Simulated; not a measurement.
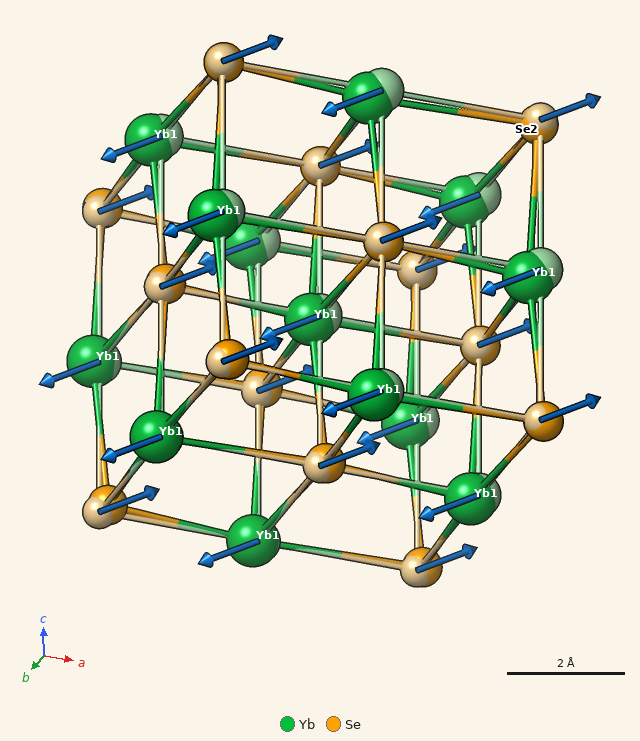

Solid YbSe (built on the rocksalt type), drawn pale, and a changed version of it, drawn solid. The blue arrows show how the atoms are displaced (without the part that the change of the cell carries along), magnified 10 times. Besides, the cell is strained by +1.0 % along [−1 3 3], −0.1 % along [3 2 −1], −2.7 % along [1 −1 1] (volume −1.8 %). A ball-and-stick model of the conventional cell (4 times the calculation's cell), seen from a free direction. Lengths and directions refer to the drawn axes.

Computed with an electronic-structure code, DFT PBE, scalar-relativistic, plane waves, PAW. Settings: plane-wave cutoff 420 eV; k-point mesh 10 × 10 × 10; occupations gaussian; smearing width 0.05 eV; no spin polarisation.

### How are the atoms displaced, and what does the calculation give?

Atoms are displaced by 0.13 Å relative to the cell: Se2 0.13 Å along [3 0 2], Yb1 0.13 Å along [−3 0 −2]. No relaxation follows. It costs 83.7 meV per atom. Pressure: 0.0 GPa before, 2.8 GPa after. The principal stresses (compression positive) are 5.6 GPa along a, 2.6 GPa along [0 1 −3], none along the third axis. The largest forces, 1.2 eV/Å, act on Yb1 and Se2; on Yb1 it points along [2 0 1]. The forces point straight back along the displacements (cosine −1.00). It is metallic before and after. Among the bonded contacts that change: Se–Yb 2.928 → 2.682 to 3.136 Å. The space group (tolerance 0.01 Å) goes from Fm-3m (No. 225) to P1 (No. 1).

Limits of the set-up: 4f states are treated without a Hubbard U.

Cost: of two timed runs behind this (PBE single point; inputs of 2 atoms), the shorter took 1.6 s of wall time and the longer 29 s, on 2 threads of Arm Neoverse V2. Launch command: `dft run input.yaml --threads 2 --pin off --max-ram 2662MiB --backend cpu --events-out ev --progress --plain --runs-dir out`. The hosts were shared, and the program was a development build.
